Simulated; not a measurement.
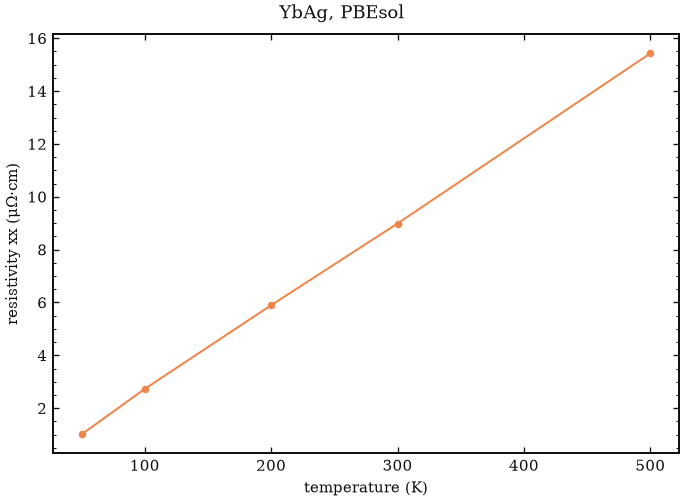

The figure shows the resistivity xx against temperature for YbAg, space group Pm-3m (No. 221) (cell built by us, not taken from a database).

The given structure:
```yaml
crystal:
  lattice:
    - [3.57501, 0.00000, 0.00000]
    - [0.00000, 3.57501, 0.00000]
    - [0.00000, 0.00000, 3.57501]
  atoms:
    - { symbol: Yb, position: [0.00000, 0.00000, 0.00000] }
    - { symbol: Ag, position: [0.50000, 0.50000, 0.50000] }
```

Calculation: plane-wave density functional theory, PAW datasets, Methfessel-Paxton smearing 0.2 eV: resistivity and Hall coefficient from the Boltzmann equation with scattering by harmonic phonons alone, displaced supercell. Level: PBEsol, no spin polarisation.

| setting | value |
| --- | --- |
| PAW set | soft_2 |
| wave cutoff | 420 eV |
| k mesh | 10×10×10 |
| supercell | (2, 2, 2) |
| fine mesh | 20×20×20 |

The resistivity zz equals the resistivity xx.

From this curve and the settings, what does the calculation give for the Hall coefficient at the same points?

The Hall coefficient goes from −16.07 ×10⁻¹¹ m³/C at temperature 50 K to −15.79 ×10⁻¹¹ m³/C at 500 K, not monotonically, with a high of −15.51 ×10⁻¹¹ m³/C at 100 K.

```
temperature (K)  Hall coefficient (×10⁻¹¹ m³/C)
             50                          -16.07
            100                          -15.51
            200                          -15.60
            300                          -15.90
            500                          -15.79
```

Limits of the calculation: 4f levels without a Hubbard U lie too near the Fermi level; no spin-orbit coupling, which matters for these elements; not converged in the fine mesh; small supercell, couplings not converged in it.

Cost: the PBEsol phonon run behind this needed 4.7 min of wall time on 8 threads of Arm Neoverse V2, with a peak memory of 8.4 GiB. The command was `dft run input.yaml --threads 8 --pin off --max-ram 15360MiB --backend cpu --events-out ev --progress --plain --runs-dir out`. The host was shared with other jobs. The program was a development build.
